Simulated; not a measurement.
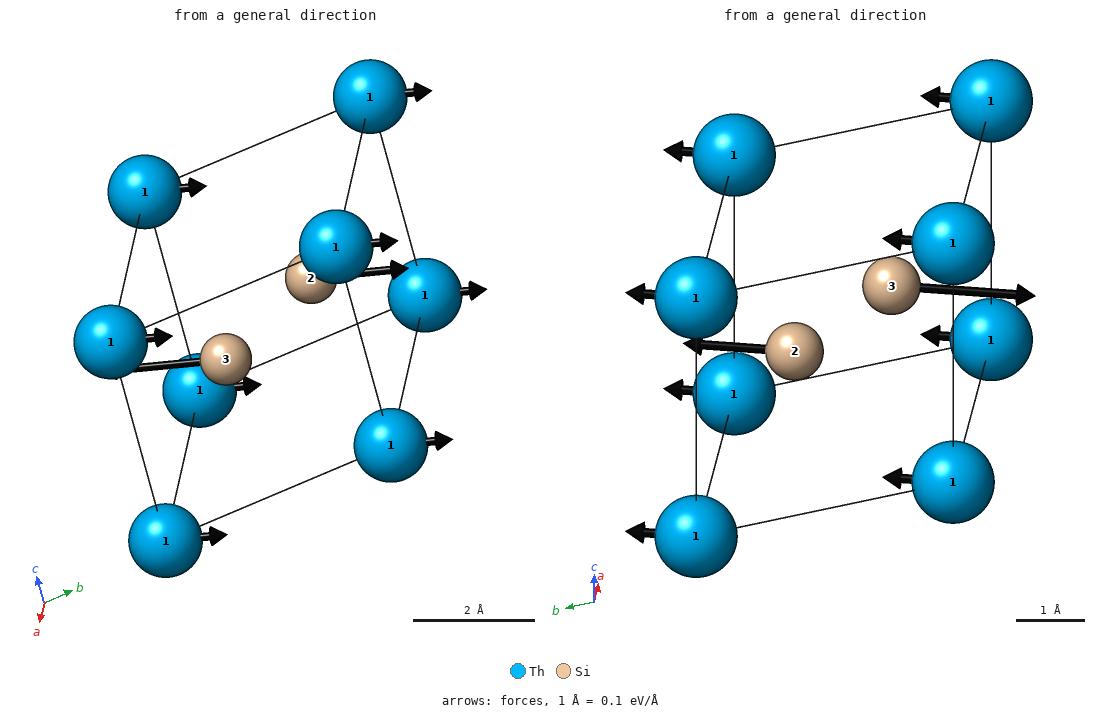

An orthographic spheres-only view of the structure, from two general directions. The lines enclose the simulation cell; boundary atoms appear with their images. The arrows are the computed forces on the atoms.

System: ThSi$_{2}$. Method used: unnamed code, DFT PBE, spin-orbit coupling, plane waves, PAW. It ran with a basis cut at 420 eV, k-points on a 10×10×8 grid, Gaussian smearing of 0.05 eV, no moments seeded, so the run stays non-magnetic, spinor wavefunctions.

Judging by the arrows, is the geometry relaxed?

Answer. No. The atoms still feel forces of up to about 0.18 eV/Å, above a usual threshold of 0.01 to 0.03 eV/Å.

Name the atom under the greatest force.

Answer. Si3, about 0.18 eV/Å.

How large is the mean force on each element?

Answer. Mean magnitudes: about Th 0.049 eV/Å, Si 0.15 eV/Å.

The cell started as a structure type known for this compound. The cell was then strained or its atoms displaced on purpose. The program was used for an electronic-structure calculation on it.

Timing: the PBE single point with spin-orbit coupling behind this (3 atoms in its input) took 30 s on 4 threads of Arm Neoverse V2, with a peak memory of 0.92 GiB. The host was shared with other jobs. The program was a development build.
